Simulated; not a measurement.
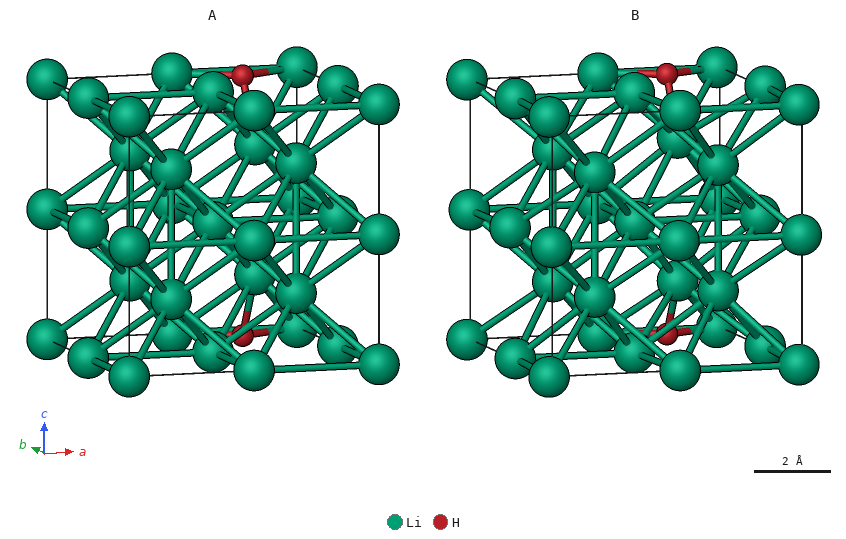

Two geometries of a defect cell of composition Li16H, drawn at one scale. One is the start of a relaxation, the other its converged end. The picture is a ball-and-stick view of the cell of the calculation, seen slightly off an axis.

Theory: DFT PBEsol, scalar-relativistic, plane waves, PAW. Set-up: plane-wave cutoff 420 eV; k-point mesh 3 × 3 × 3; occupations fermi dirac; smearing width 0.1 eV; no spin polarisation; atoms relaxed in a fixed cell; force threshold 0.03 eV/Å; at most 60 steps.

Question: Which one is relaxed?

Answer: Structure B is the relaxed one. It is an interstitial H in bcc Li. The run was meant to prepare an end point of a later path (interstitial hop) calculation, from a guessed geometry; whether the relaxed structure still is that end point isn't judged here. The energy falls by 59.6 meV per cell of the calculation in 5 geometry steps. The largest force component goes from 0.21 to 0.019 eV/Å. The largest moves, 0.17 Å, are those of Li atoms. Largest moves by element: Li 0.17 Å, H 0.07 Å. The cell stays as it was. Some distances before and after: Li–Li 3.490 → 3.145 Å, Li–Li 3.490 → 3.316 Å, H–Li 1.999 → 1.831 Å, Li–Li 3.022 → 2.856 Å. Bond angles that change, for instance: Li–H–Li 124.1° → 117.9°, Li–H–Li 99.3° → 103.5°.

Limits of the set-up: the periodic images lie only 7.0 Å apart, so the values are limited by the cell's size.

Time and hardware: the PBEsol relaxation behind this (17 atoms in its input) took 12 s of wall time on 2 threads of AMD EPYC 9R45 (Zen 5), with a peak memory of 0.6 GiB. Launch command: `dft run input.yaml --threads 2 --pin off --max-ram 5120MiB --backend cpu --events-out ev --progress --plain --runs-dir out`. The host was shared, so the time is rough. The program was a development build.
